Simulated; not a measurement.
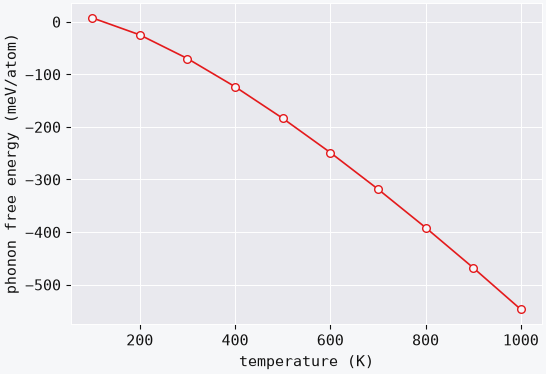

Plotted: phonon free energy against temperature for CdTe, space group F-43m (No. 216) (cell built by us, not taken from a database).

The given structure:
```xyz
2
Lattice="0.0000 3.2446 3.2446 3.2446 0.0000 3.2446 3.2446 3.2446 0.0000" Properties=species:S:1:pos:R:3 pbc="T T T"
Cd    0.0000    0.0000    0.0000
Te    1.6223    1.6223    1.6223
```

Calculation: plane-wave density functional theory, PAW datasets, Gaussian smearing 0.05 eV: harmonic lattice thermodynamics at fixed volume from displacements in the supercell given; kB is Boltzmann's constant. Level: PBEsol, no spin polarisation.

PAW set soft_2; wave cutoff 420 eV; k mesh of unit cell 6×6×6; supercell (2, 2, 2).

From this curve and the settings, what does the calculation give for the phonon entropy and phonon heat capacity at the same points?

The phonon entropy rises from 2.741 kB/atom at temperature 100 K to 9.357 kB/atom at 1000 K. The phonon heat capacity rises from 2.462 kB/atom at temperature 100 K to 2.993 kB/atom at 1000 K.

```
temperature (K)  phonon entropy (kB/atom)  phonon heat capacity (kB/atom)
            100                     2.741                           2.462
            200                     4.605                           2.846
            300                     5.778                           2.929
            400                     6.625                           2.960
            500                     7.287                           2.974
            600                     7.830                           2.982
            700                     8.290                           2.987
            800                     8.689                           2.990
            900                     9.042                           2.992
           1000                     9.357                           2.993
```

The PBEsol phonon run behind this needed 37 s of wall time on 4 threads of Intel Xeon Platinum 8488C (Sapphire Rapids), with a peak memory of 2.3 GiB. Command: `dft run input.yaml --threads 4 --pin off --max-ram 8192MiB --backend cpu --events-out ev --progress --plain --runs-dir out`. The host was shared, so the time is rough. The program was a development build.
